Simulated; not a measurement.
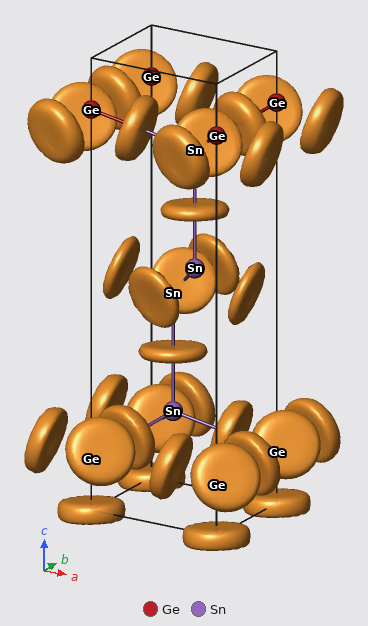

Figure 1: Sn2Ge. Isosurface of the ELF at 0.6 (orange), seen slightly off an axis. Only the valence region is drawn (cores and ρ < 0.01 e/Å³ removed). Sticks mark near contacts.

Space group P-3m1; started from the ordered alloy on diamond lattice prototype, which need not be the ambient phase.

Level of theory: DFT, HSE06, plane waves, PAW.

```xyz
6
Lattice="4.4545 0.0000 0.0000 -2.2272 3.8577 0.0000 0.0000 0.0000 10.8392" Properties=species:S:1:pos:R:3 pbc="T T T"
Ge    0.0000    0.0000    9.6037
Sn    2.2273    1.2859    5.9477
Sn    0.0000    2.5718    2.0538
Sn    2.2273    1.2859    8.7854
Sn    0.0000    2.5718    4.8915
Ge    0.0000    0.0000    1.2356
```

Where are the electrons localised?

Answer. At this value the surface marks out one region between bonded Ge–Ge atoms (shared pairs), six regions between bonded Ge–Sn atoms (shared pairs) and five regions between bonded Sn–Sn atoms (shared pairs), counted in one cell of 6 atoms. Regions shared between cells count once.

Values along some short contacts:
Ge–Ge (2.47 Å): the ELF peaks at about 0.80 between the atoms, as expected for a shared electron pair. Sn–Ge (2.70 Å): the ELF peaks at about 0.75 between the atoms; a shared electron pair.

Time and hardware: the HSE06 single point behind this (6 atoms in its input) took 5.1 min of wall time on 4 threads of Arm Neoverse N1, with a peak memory of 3.9 GiB. Command: `dft run input.yaml --threads 4 --pin off --max-ram 6451MiB --backend cpu --events-out ev --progress --plain --runs-dir out`. The host was shared with other jobs. The program was a development build.
